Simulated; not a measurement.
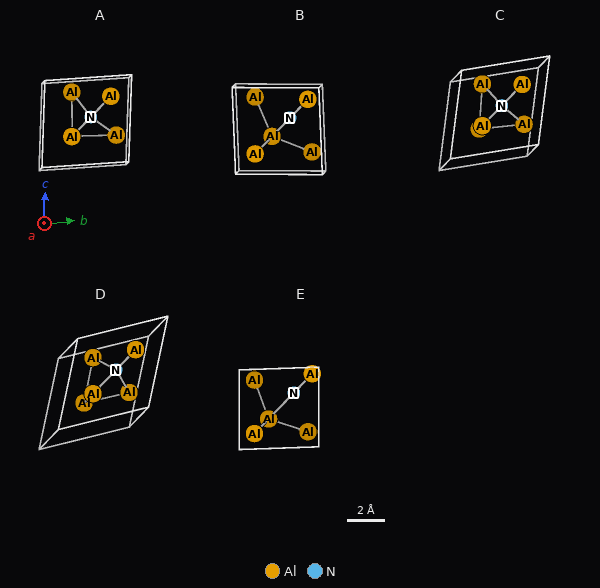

5 geometries from one relaxation of a crystal of Al5N (a generated structure, set up in R3m) (coarse preliminary run), in shuffled order. A ball-and-stick model of the cell of the calculation, seen along the a axis.

All numbers below come from DFT PBE, scalar-relativistic, plane waves, PAW. (plane-wave cutoff 420 eV; k-point mesh 6 × 6 × 6; occupations gaussian; smearing width 0.1 eV; no spin polarisation; cell and atoms relaxed; force threshold 0.04 eV/Å; at most 70 steps)

Order the frames from highest to lowest energy.

E, B, A, C, D. They are steps 0, 4, 10, 15, 28, at +3955 meV per atom, +632 meV per atom, +376 meV per atom, +263 meV per atom relative to the last. Over 24 accepted moves (28 points after the start) the energy falls by 3955 meV per atom. The largest force component goes from 38 to 0.0034 eV/Å. Pressure: 87.16 GPa at the start and 0.01 GPa at the end. The line search rejected the trial step at point 19 of the run, counted from 0. The SCF was repeated 3 times at an unchanged geometry on a basis and grid sized afresh for the cell, which shifted the energy by 138 meV per atom at most. The atom that moves furthest relative to the cell is an Al atom (2.18 Å along [−1 −1 −1]). Largest moves by element: Al 2.18 Å, N 1.15 Å. The volume changes by +28.4 %, with a = b = c 4.403 → 5.294 Å (+20.2 %), α 87.9° → 61.9°, β 87.9° → 61.9°, γ 87.9° → 61.9°. Among the contacts that change: Al–Al 1.741 → 5.706 Å, Al–N 3.194 → 1.944 Å, Al–N 2.506 → 3.190 Å, Al–Al 2.007 → 2.679 Å. New near contacts form: Al–N (3.19 → 1.94 Å). Near contacts open: Al–Al (1.74 → 5.71 Å). Bond angles that change, for instance: Al–Al–Al 117.7° → 63.6°, Al–Al–Al 125.8° → 177.9°, Al–Al–Al 84.9° → 118.1°. The space group stays R3m (No. 160).

Time and hardware: the PBE cell relaxation behind this (6 atoms in its input) took 2.6 min of wall time on one thread of Intel Xeon at 2.7 GHz, with a peak memory of 0.39 GiB. Command: `dft run input.yaml --threads 1 --pin off --max-ram 2560MiB --backend cpu --events-out ev --progress --plain --runs-dir out`. The host was shared, and the program was a development build.
